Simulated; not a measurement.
# Density-of-states calculation, with input and output: ZrO2 (charge +1) (part 2 of 2)

Continued. System: ZrO2 (defect cell, 24 atoms in the cell, total charge +1). Method: DFT with PBEsol, PAW plane waves, Ueff = 5.33 eV on O p, spin-polarised; cutoff 420 eV, 3×3×3 k-mesh, Fermi–Dirac smearing of 0.0267 eV, collinear spins. The structure is a cell with a generated defect.

Geometry of the input (Å; fractional positions):
```
0.0000  5.1656  5.1656
5.1656  0.0000  5.1656
5.1656  5.1656  0.0000
Zr 0.0066  0.0066  0.0066
Zr 0.0066  0.0066  0.4802
Zr 0.0066  0.4802  0.0066
Zr 0.0000  0.5000  0.5000
Zr 0.4802  0.0066  0.0066
Zr 0.5000  0.0000  0.5000
Zr 0.5000  0.5000  -0.0000
Zr 0.5000  0.5000  0.5000
O  0.1250  0.1250  0.1250
O  0.1250  0.1250  0.6250
O  0.1250  0.6250  0.1250
O  0.1250  0.6250  0.6250
O  0.6250  0.1250  0.1250
O  0.6250  0.1250  0.6250
O  0.6250  0.6250  0.1250
O  0.6250  0.6250  0.6250
O  0.3750  0.3750  0.3750
O  0.3750  0.3750  0.8750
O  0.3750  0.8750  0.3750
O  0.3750  0.8750  0.8750
O  0.8750  0.3750  0.3750
O  0.8750  0.3750  0.8750
O  0.8750  0.8750  0.3750
O  0.8750  0.8750  0.8750
```

Output, continued
```
  k-point 0 ↑: bands = ["-37.6447", "-37.6338", "-37.6334", "-37.6332", "-37.2886", "-37.2841", "-37.2841", "-37.2840", "-16.2462", "-15.9054", "-15.8694", "-15.8694", "-15.8321", "-15.8101", "-15.6159", "-15.6159", "-15.6084", "-15.6055", "-15.5209", "-15.5209", "-15.5092", "-15.3275", "-15.3086", "-15.3086", "-15.2860", "-15.2660", "-15.2162", "-15.2162", "-15.2000", "-15.1317", "-15.1317", "-15.1262", "-6.9209", "-5.7750", "-5.7113", "-5.2244", "-5.0293", "-5.0293", "-4.7519", "-4.6632", "-4.6420", "-4.2287", "-4.1859", "-3.9733", "-3.9093", "-3.9005", "-3.9005", "-3.4552", "3.8723", "4.3957", "4.3957", "5.1563", "5.2018", "5.2018", "5.5508", "6.0283", "6.1082", "6.1082", "6.2346", "6.2346", "6.2687", "6.4235", "6.4235", "6.4444", "6.4942", "6.9428", "6.9428", "7.0351", "7.3138", "7.4443", "7.4819", "7.4819", "7.6150", "7.6150", "7.6747", "7.7673", "8.1026", "8.1410", "8.1410", "8.4219", "8.5086", "8.5086", "8.5932", "8.5934", "8.6034", "8.7425", "8.7425", "8.8908", "8.8908", "9.0250", "9.3978", "9.5870", "9.5870", "10.0960", "10.1029", "10.1029", "14.1482", "14.1560", "14.3130", "14.3130", "14.3263", "14.7618", "14.7619", "14.7676", "14.8057", "14.8057", "14.8192", "14.8271", "14.8286", "15.4710", "15.4757", "15.4757", "16.3376", "16.4524", "16.4982", "16.6738", "16.7123", "16.7123", "16.8293", "17.4628"]
  k-point 1 ↑: bands = ["-37.6456", "-37.6340", "-37.6339", "-37.6320", "-37.2871", "-37.2850", "-37.2847", "-37.2847", "-16.1920", "-15.8619", "-15.8314", "-15.8286", "-15.7772", "-15.7579", "-15.6499", "-15.6247", "-15.6242", "-15.5484", "-15.5474", "-15.5399", "-15.5081", "-15.3638", "-15.3227", "-15.3070", "-15.3056", "-15.2904", "-15.2523", "-15.2328", "-15.2325", "-15.2163", "-15.1448", "-15.1376", "-6.7197", "-5.9179", "-5.5210", "-5.1351", "-4.9147", "-4.8343", "-4.6584", "-4.5968", "-4.5568", "-4.3983", "-4.2947", "-4.0955", "-4.0702", "-4.0129", "-3.9508", "-3.6883", "4.1055", "4.7333", "4.7961", "5.2375", "5.4318", "5.5174", "5.5713", "5.7867", "5.8502", "6.0663", "6.0927", "6.1057", "6.2172", "6.3003", "6.3971", "6.5544", "6.5937", "6.6893", "6.7571", "6.8174", "6.8707", "6.8721", "6.9298", "7.0956", "7.6099", "7.8866", "7.9109", "8.1393", "8.3590", "8.4247", "8.5270", "8.5721", "8.6622", "8.6877", "8.7627", "8.7787", "8.7985", "8.8731", "8.9249", "8.9835", "9.0033", "9.0913", "9.1104", "9.2434", "9.2848", "9.6212", "9.6329", "9.6433", "14.3977", "14.4039", "14.4600", "14.4859", "14.4962", "14.8118", "14.8127", "14.9043", "14.9297", "14.9421", "14.9446", "15.0464", "15.0482", "15.3533", "15.3553", "15.3789", "16.5055", "16.7136", "16.7432", "16.7970", "16.8446", "16.8726", "16.9977", "17.3357"]
  k-point 2 ↑: bands = ["-37.6455", "-37.6343", "-37.6339", "-37.6318", "-37.2871", "-37.2849", "-37.2847", "-37.2847", "-16.1921", "-15.8619", "-15.8315", "-15.8285", "-15.7772", "-15.7578", "-15.6499", "-15.6248", "-15.6241", "-15.5485", "-15.5473", "-15.5400", "-15.5082", "-15.3638", "-15.3227", "-15.3069", "-15.3056", "-15.2904", "-15.2523", "-15.2328", "-15.2325", "-15.2163", "-15.1448", "-15.1376", "-6.7197", "-5.9179", "-5.5210", "-5.1351", "-4.9147", "-4.8343", "-4.6584", "-4.5968", "-4.5568", "-4.3983", "-4.2947", "-4.0955", "-4.0702", "-4.0129", "-3.9508", "-3.6883", "4.1053", "4.7333", "4.7962", "5.2377", "5.4318", "5.5176", "5.5711", "5.7868", "5.8506", "6.0662", "6.0927", "6.1055", "6.2170", "6.3003", "6.3970", "6.5544", "6.5937", "6.6893", "6.7571", "6.8174", "6.8706", "6.8721", "6.9298", "7.0957", "7.6098", "7.8866", "7.9109", "8.1393", "8.3589", "8.4247", "8.5271", "8.5721", "8.6622", "8.6877", "8.7628", "8.7787", "8.7985", "8.8732", "8.9249", "8.9834", "9.0033", "9.0913", "9.1104", "9.2434", "9.2848", "9.6212", "9.6329", "9.6433", "14.3978", "14.4040", "14.4600", "14.4858", "14.4962", "14.8119", "14.8127", "14.9042", "14.9297", "14.9421", "14.9446", "15.0464", "15.0482", "15.3533", "15.3553", "15.3788", "16.5054", "16.7136", "16.7432", "16.7971", "16.8446", "16.8726", "16.9977", "17.3359"]
  k-point 13 ↓: bands = ["-37.6500", "-37.6391", "-37.6345", "-37.6324", "-37.2870", "-37.2866", "-37.2862", "-37.2856", "-16.1416", "-15.8552", "-15.8061", "-15.7769", "-15.7384", "-15.7067", "-15.6525", "-15.6374", "-15.6226", "-15.5964", "-15.5908", "-15.5204", "-15.4750", "-15.3869", "-15.3691", "-15.3397", "-15.3081", "-15.3032", "-15.2594", "-15.2569", "-15.2395", "-15.2361", "-15.1860", "-15.1518", "-6.1755", "-5.3532", "-5.1540", "-4.9644", "-4.8336", "-4.6884", "-4.6080", "-4.6049", "-4.4456", "-4.3707", "-4.2841", "-4.1896", "-4.1038", "-4.0407", "-4.0034", "-3.9027", "5.0331", "5.1114", "5.1550", "5.5954", "5.7575", "5.7747", "5.9352", "6.0095", "6.0455", "6.1320", "6.1486", "6.1669", "6.2168", "6.3168", "6.4782", "6.6229", "6.7466", "6.8090", "6.9243", "7.0369", "7.0988", "7.1811", "7.3925", "7.4142", "7.6230", "7.6629", "7.7001", "7.8737", "8.0456", "8.0947", "8.3001", "8.4692", "8.6525", "8.7333", "8.8834", "9.0399", "9.0977", "9.1647", "9.2409", "9.2736", "9.3513", "9.3773", "9.4366", "9.5335", "9.5746", "9.7042", "9.7297", "11.2158", "14.3996", "14.4888", "14.5129", "14.5981", "14.6650", "14.8420", "14.8582", "15.0061", "15.0269", "15.0425", "15.1195", "15.1705", "15.1946", "15.2848", "15.2943", "15.4665", "16.7069", "16.7877", "16.9196", "16.9901", "17.1944", "17.2500", "17.2854", "17.2979"]
Occupation matrices written to [file]
--- Löwdin populations: 24 sites ---
  site symbol       q [e]    m [muB]
     0     Zr     10.2798    -0.0166
     1     Zr     10.2798    -0.0166
     2     Zr     10.2798    -0.0166
     3     Zr     10.2591    -0.0041
     4     Zr     10.2798    -0.0167
     5     Zr     10.2591    -0.0041
     6     Zr     10.2591    -0.0041
     7     Zr     10.2591    -0.0041
     8      O      6.6725     0.0157
     9      O      6.7855     0.0018
    10      O      6.7621     0.1126
    11      O      6.7855     0.0018
    12      O      6.7855     0.0018
    13      O      6.7621     0.1126
    14      O      6.7855     0.0018
    15      O      6.7749     0.0018
    16      O      6.7679     0.0271
    17      O      6.7602     0.0007
    18      O      6.7516     0.0035
    19      O      6.7602     0.0007
    20      O      6.7602     0.0007
    21      O      6.7516     0.0035
    22      O      6.7602     0.0007
    23      O      6.4959     0.7998
  spilling = 0.004832 (of n_electrons = 191.000000)
--- Bader charges: 24 sites ---
  site symbol  charge [e]  shift [e]    m [muB]
     0     Zr      2.8137     0.0008    -0.0065
     1     Zr      2.8137     0.0008    -0.0065
     2     Zr      2.8137     0.0008    -0.0065
     3     Zr      2.8358     0.0010    -0.0020
     4     Zr      2.8138     0.0008    -0.0066
     5     Zr      2.8358     0.0010    -0.0020
     6     Zr      2.8358     0.0010    -0.0020
     7     Zr      2.8358     0.0010    -0.0020
     8      O     -1.3696     0.0001     0.0130
     9      O     -1.3875     0.0005     0.0004
    10      O     -1.3510     0.0005     0.1075
    11      O     -1.3875     0.0005     0.0004
    12      O     -1.3875     0.0005     0.0005
    13      O     -1.3510     0.0005     0.1075
    14      O     -1.3875     0.0005     0.0005
    15      O     -1.3851     0.0005     0.0015
    16      O     -1.3802     0.0005     0.0259
    17      O     -1.3846     0.0004    -0.0003
    18      O     -1.3791     0.0004     0.0029
    19      O     -1.3845     0.0004    -0.0003
    20      O     -1.3845     0.0004    -0.0003
    21      O     -1.3791     0.0004     0.0029
    22      O     -1.3845     0.0004    -0.0003
    23      O     -0.9148     0.0005     0.7725
  estimated error of the sums over rays = 6.4e-4 e
```

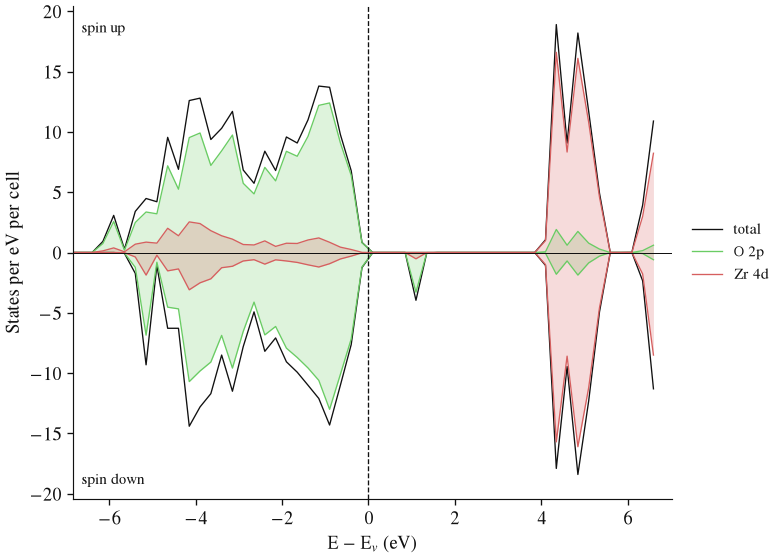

Fig. 1: Density of states (projected on Löwdin-orthogonalised atomic shells), with energies from the valence-band top. There is a gap of 1.02 eV on the k-point mesh.

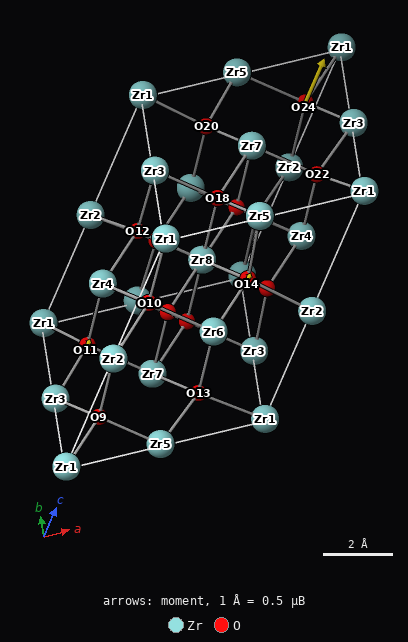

Fig. 2: Magnetic moments of the sites as yellow arrows (ball-and-stick view of the cell of the calculation, seen at an oblique angle; atoms are numbered from 1 in the order of the input); small moments hardly show. The run is collinear, so the axis drawn is arbitrary. Site moments: O24 (0.73 μB); O11, O14 (0.11 μB). They are counted near the atoms and needn't add up to the moment of the cell.

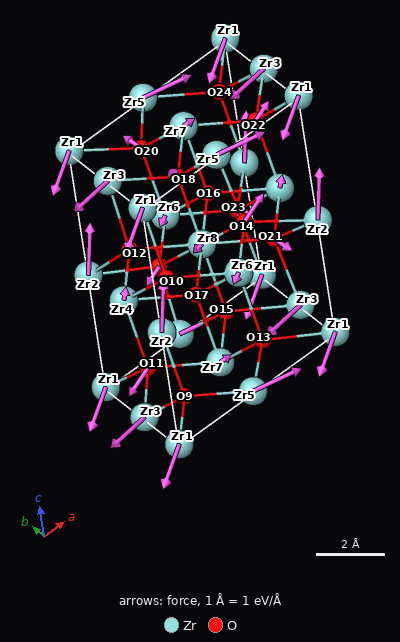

Fig. 3: Forces on the atoms as pink arrows (ball-and-stick view of the cell of the calculation, seen slightly off an axis; atoms are numbered from 1 in the order of the input); the smallest are left out. The largest act on Zr1, Zr3, Zr5 (1.65 eV/Å); Zr2 (1.64 eV/Å); O11, O14 (1.06 eV/Å); O18, O19, O20, O21, O22, O23 (0.74 eV/Å). The geometry is not a stationary point of this energy.

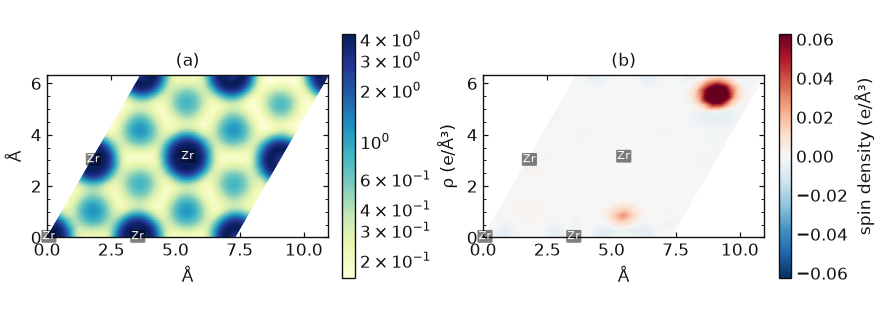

Fig. 4: (a) valence pseudo-density; (b) spin density on the plane of lattice vectors 2 and 3 of the input at fractional height 0.007 along vector 1, interpolated from points about 0.3 Å apart. The plane passes within 0.2 Å of Zr sites. The density in this plane falls to 0.17 e/Å³ at its lowest. The fields are smooth PAW fields, not the true ones close to the nuclei.

Cost: the run behind this (24 atoms in its input) needed 87 s of wall time on 4 threads (processor not recorded). The program was a development build.
